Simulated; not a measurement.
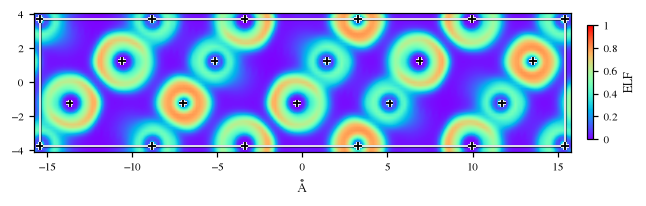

The ELF on a plane through atoms (crosses mark nuclei in the plane).

These are results of DFT, PBE0, plane waves, PAW, not measurements.

Candidates:
A. SnO₂, a = 4.76 Å, b = 4.76 Å, c = 3.20 Å, α = 90.00°, β = 90.00°, γ = 90.00°. Space group P4₂/mnm; started from the rutile prototype, which need not be the ambient phase.
B. Bi₂Te₂Se, a = 4.30 Å, b = 4.30 Å, c = 30.82 Å, α = 90.00°, β = 90.00°, γ = 120.00°. Space group R-3m; started from the tetradymite prototype, which need not be the ambient phase.

### Which system is this?

Candidate B: Bi₂Te₂Se on the (110) plane of the conventional cell, which holds Bi, Te and Se. Bi–Te (3.04 Å): the ELF peaks at about 0.70 in the valence shell of Te, 1.3 Å from its nucleus, and drops to about 0.35 between the two atoms. Bi–Se (3.10 Å): the ELF is about 0.30 at the midpoint.

Run times: of two timed runs behind this (PBE0 single point; inputs of 5 to 6 atoms), the shorter needed 33 s of wall time and the longer 2.3 min, on one NVIDIA H100 GPU, with 2 threads of AMD EPYC 7R13 (Zen 3). The hosts were shared with other jobs. The program was a development build.
